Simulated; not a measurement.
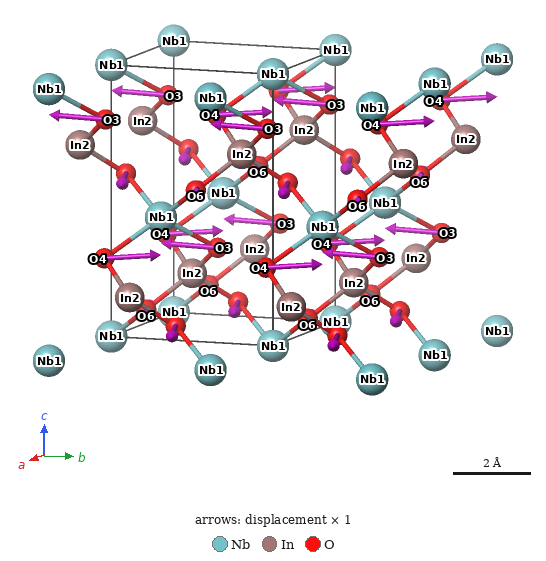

This is a relaxation of solid NbInO₄ (built on the InPS4-82 type type). The starting structure is drawn; purple arrows show the displacements (the part carried along by the change of the cell is left out), at their true length.

A ball-and-stick model of the conventional cell (2 times the calculation's cell), repeated 2 × 2 × 1 with one cell outlined, seen slightly off an axis. Lengths and directions refer to the drawn axes.

Method: DFT, PBEsol, plane waves, PAW. Set-up: plane-wave cutoff 420 eV; k-point mesh 6 × 6 × 6; occupations fermi dirac; smearing width 0.03 eV; no spin polarisation; cell and atoms relaxed; force threshold 0.01 eV/Å; at most 120 steps.

### Which element moves most?

Oxygen: up to 1.49 Å, against 0.00 Å for niobium.

### What happened in the run?

The largest moves relative to the cell, 1.49 Å, are those of O atoms. Nb and In stay in place. The drawn cell changes as follows: a = b 4.531 → 6.281 Å (+38.6 %), c 7.183 → 8.917 Å (+24.1 %); the volume changes by +138.5 %. Near-neighbour distances that change, for instance: In–Nb 2.891 → 3.851 Å, In–O 1.617 → 2.019 Å, Nb–O 1.977 → 1.833 Å. Among the angles between lasting bonds that change: Nb–O–In 106.7° → 178.2°, O–Nb–O 123.2° → 109.4°, O–In–O 116.2° → 109.1°. The space group stays I-4 (No. 82). The energy falls by 2689 meV per atom in 29 accepted moves (37 points after the start). Largest force component: 14 eV/Å at the start, 0.00088 eV/Å at the end. Pressure: 93.96 GPa at the start and 0.00 GPa at the end. The line search rejected the trial steps at points 23, 31 of the run, counted from 0. At 6 points the geometry stayed and the basis and grid were re-selected for the new cell (energy shift of 88.8 meV per atom at most each time). Cost: 8.3 min on 2 threads of Intel(R) Xeon(R) Processor @ 2.50GHz (Skylake/Cascade Lake), on a shared host, peak memory 0.56 GiB.
